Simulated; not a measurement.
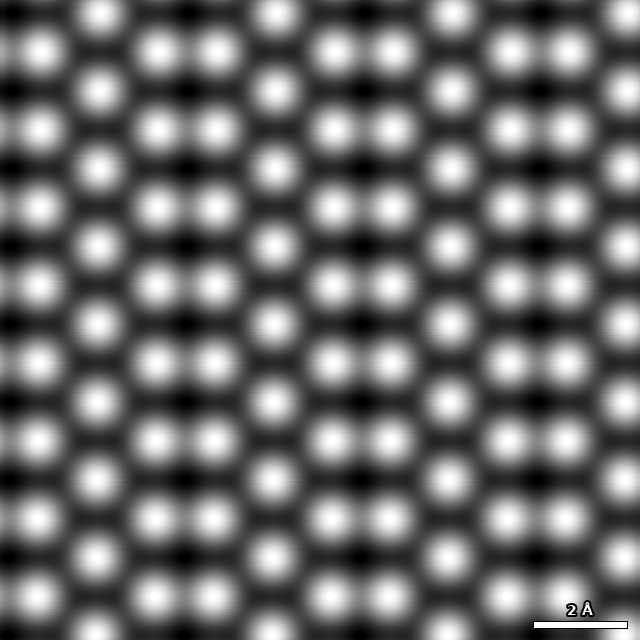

Z-contrast image of Pt (P6/mmm, No. 191) along [102]. The image is simulated as a sum over atoms of Z^1.6, blurred by a 0.91 Å probe (no channelling). The display is stretched by a gamma of 0.8; percentages refer to the linear signal. A slight drift was added. Structure used: the end point of a relaxation with DFT, LDA (PW92), plane waves (420 eV) with PAW, scalar-relativistic; the starting structure was generated, so it need not be a known form of this composition.

Q: Describe what the image shows.

A: The columns repeat on a rectangular net of 1.70 × 3.85 Å (plane group p2mm). All columns are alike (Pt). The shortest distance between visible columns is 1.28 Å in projection. Along the beam the structure repeats every 6.92 Å (by the cell; the image doesn't show it).

The run behind this (3 atoms in its input) took 5.4 s of wall time on 2 threads (processor not recorded). The program was a development build.
